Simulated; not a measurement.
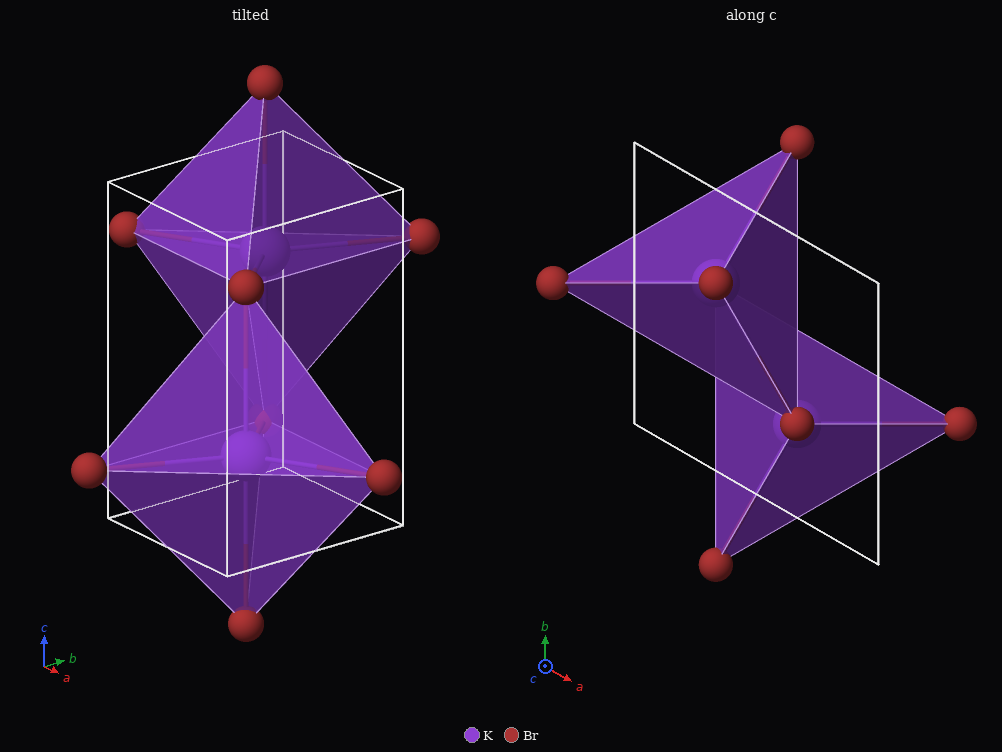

A polyhedral rendering, viewed slightly off an axis and along the c axis. The edges of the conventional unit cell are marked. A few atoms beyond the faces are included.

KBr, space group P6_3/mmc (No. 194), a = 5.647 Å, b = 5.647 Å, c = 6.549 Å, α = 90.00°, β = 90.00°, γ = 120.00°. Origin of the cell: a structure type filled with these elements by a generator (whether the compound takes this form wasn't checked). The cell was then strained or its atoms displaced on purpose. The program was used for an electronic-structure calculation on it.

This one geometry was computed with an electronic-structure code (DFT, plane waves, PAW) at three levels of theory: HSE06, r2SCAN and PBE. It was relaxed with r2SCAN and then strained.

How does the band gap change with the level of theory?

PBE: a gap of 4.17 eV, direct; r2SCAN: a gap of 4.75 eV, direct; HSE06: a gap of 5.28 eV, direct.

Collect the results in a table.

| level | cutoff (eV) | k-mesh of the run's cell | gap (eV) | pressure (GPa) |
| --- | --- | --- | --- | --- |
| HSE06 | 420 | 6×6×4 | 5.28 | 0.1 |
| r2SCAN | 500 | 6×6×4 | 4.75 | -0.1 |
| PBE | 420 | 6×6×4 | 4.17 | 0.3 |

Gaps are taken on the k-mesh, the band path or extra points of each run.

Wall time of the runs with 4 atoms in the input: PBE single point, 1.6 s; r2SCAN single point, 3.6 s; HSE06 single point, 2.8 min. They ran on 2 threads (processor not recorded). Each time covers all that its run computed. The program was a development build.
